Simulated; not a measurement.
## Electronic structure of LiAuF₆ in real space

The calculation's input:

```
crystal:
  lattice:
    - [5.0624784749, 0.040711118, -0.0357131261]
    - [2.4890776589, 4.4067263803, 0.0809336449]
    - [0.0109916976, 2.8183260113, 4.6161650896]
  atoms:
    - { symbol: Li, position: [0.5, 0.0, 0.5] }
    - { symbol: Au, position: [0.0, 0.0, 0.0] }
    - { symbol: F, position: [0.1041848678, 0.1329424081, 0.2436381496] }
    - { symbol: F, position: [0.8958151322, 0.8670575919, 0.7563618504] }
    - { symbol: F, position: [0.2371711985, 0.1397654692, 0.7563382808] }
    - { symbol: F, position: [0.7628288015, 0.8602345308, 0.2436617192] }
    - { symbol: F, position: [0.3760327399, 0.5200254471, 0.2430872031] }
    - { symbol: F, position: [0.6239672601, 0.4799745529, 0.7569127969] }
kpoints:
  mp_grid: { grid: [6, 6, 6] }
hamiltonian:
  xc: r2scan
  dispersion: rvv10
scf:
  occupations: { method: fermi_dirac, width: 0.03 }
relax:
  f_tol: 0.01
  cell: {}
  max_steps: 120
output:
  write_density: true
  write_potential: true
  elf: true
  volumetric_format: npy
```

Run with:

```sh
dft run input.yaml --threads 4 --pin off --max-ram 4608MiB --backend cpu --events-out ev --progress --plain --runs-dir out
```

Below, planes, directions and counts refer to the conventional cell (a = 4.87 Å, b = 4.87 Å, c = 13.59 Å, α = 90.00°, β = 90.00°, γ = 120.00°).

The fields are those of the run's last geometry, not of the input's.

Space group R-3; a structure from a database of computed crystals, not necessarily the ambient phase; started from the TiCuF6-2 prototype, which need not be the ambient phase.

Computed with DFT, r2SCAN+rVV10, plane waves, PAW.

The density is the valence pseudo-density of a PAW calculation; it isn't the true density close to the nuclei.

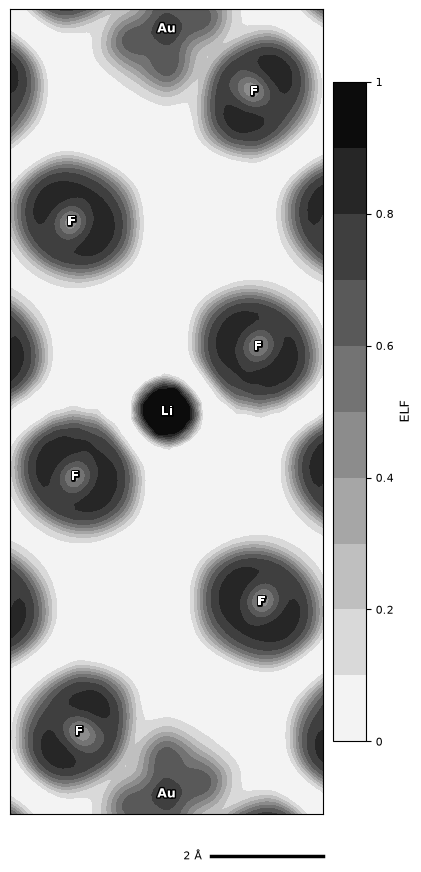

Figure 1. Electron localisation function on the (100) plane of the conventional cell.

### What do the fields say about this system?

The section cuts through Li, Au and F sites. Au–F (1.91 Å): the ELF peaks at about 0.75 in the valence shell of F, 0.6 Å from its nucleus, and is about 0.20 at the midpoint (no shared electron pair shows on this line). Li–F (2.00 Å): the ELF peaks at about 0.80 in the valence shell of F, 0.5 Å from its nucleus, and is about 0.35 at the midpoint (a closed-shell, largely ionic contact). The features right at Li and Au lie inside the PAW spheres, where the map follows smoothed inner orbitals and isn't to be read closely.

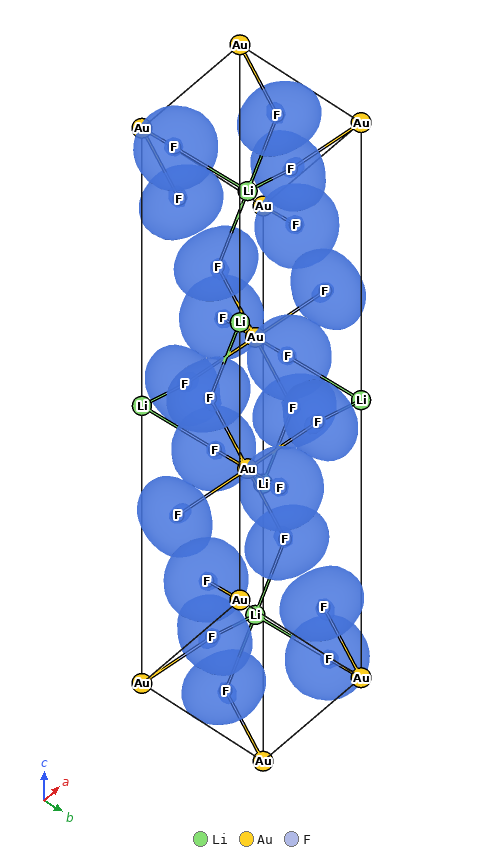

Figure 2. Isosurface of the electron localisation function at 0.6 (blue), seen at an oblique angle. Only the valence region is drawn (cores and ρ < 0.01 e/Å³ removed). Sticks mark near contacts.

### Describe the localisation domains.

At this value the surface marks out 18 regions wrapped around F (the valence shell of each), counted in one cell of 24 atoms. Any copies at cell faces, edges or corners count once.

### Does the calculation make it a metal, or give it a gap?

It is gapped, with a Kohn–Sham gap of 2.6 eV on the k-point mesh, an upper bound to the gap of this method.

Time and hardware: the r2SCAN+rVV10 relaxation behind this (8 atoms in its input) took 4.2 min of wall time on 4 threads of Intel Xeon at 2.5 GHz (Skylake/Cascade Lake), with a peak memory of 1.2 GiB. The host was shared, so the time is rough. The program was a development build.
